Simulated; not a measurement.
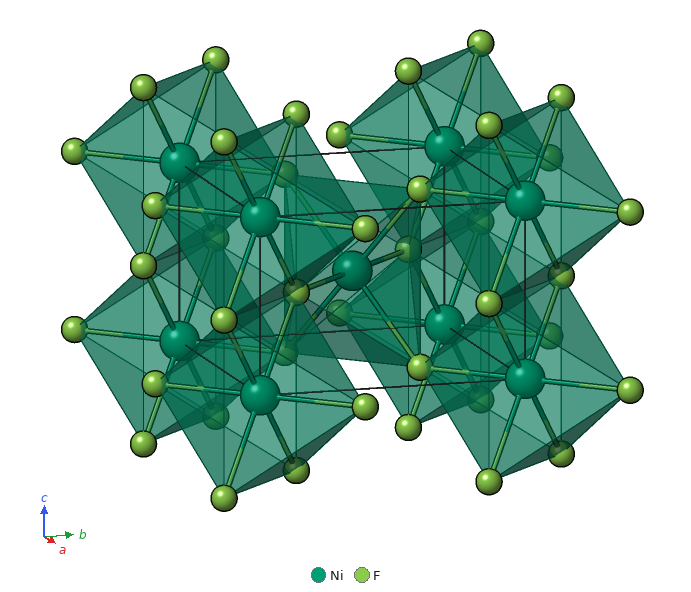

An orthographic polyhedral view of the structure, slightly off an axis. The frame is the conventional unit cell; atoms at its boundary are shown with their periodic copies. Some neighbours outside the box are added.

NiF2, space group P4_2/mnm (No. 136), a = 4.77 Å, b = 4.77 Å, c = 3.14 Å, α = 90.00°, β = 90.00°, γ = 90.00°.

Computed with an electronic-structure code, DFT, PAW plane waves, LDA+U. Settings: wavefunction cutoff 420 eV, the zone sampled with 5×5×8 points, Fermi-Dirac smearing of 0.066 eV, U_eff = 4.31 eV on Ni d, collinear spins. The state is antiferromagnetic, in a cell of 6 atoms.

Q: What does the calculation say: metal or gapped?

A: An insulator at this level, with a gap of 3.45 eV on the k-mesh (the true edges may lie between mesh points, so the gap can be somewhat smaller).

Q: State the hydrostatic pressure.

A: The computed pressure is -13.5 GPa (stretched: it would shrink). The stress isn't hydrostatic: its largest component is 15.0 GPa in size.

Shown is a generated cell, made by putting these elements into a known structure type (the compound may or may not exist in this form), as it stood before any relaxation. It was run through an electronic-structure code as a DFT input.

At this level of theory the cell isn't at rest (stretched, at -13 GPa), so its distances can differ from those at equilibrium, the more so the softer the solid, and its magnetic state may change on relaxation.

Run time: the run behind this (6 atoms in its input) took 81 s of wall time on one thread of Intel Xeon Platinum 8488C (Sapphire Rapids). Command: `dft run input.yaml --threads 1 --pin off --max-ram 2560MiB --backend cpu --events-out ev --progress --plain --runs-dir out`. The host was shared, so the time is rough. The program was a development build.
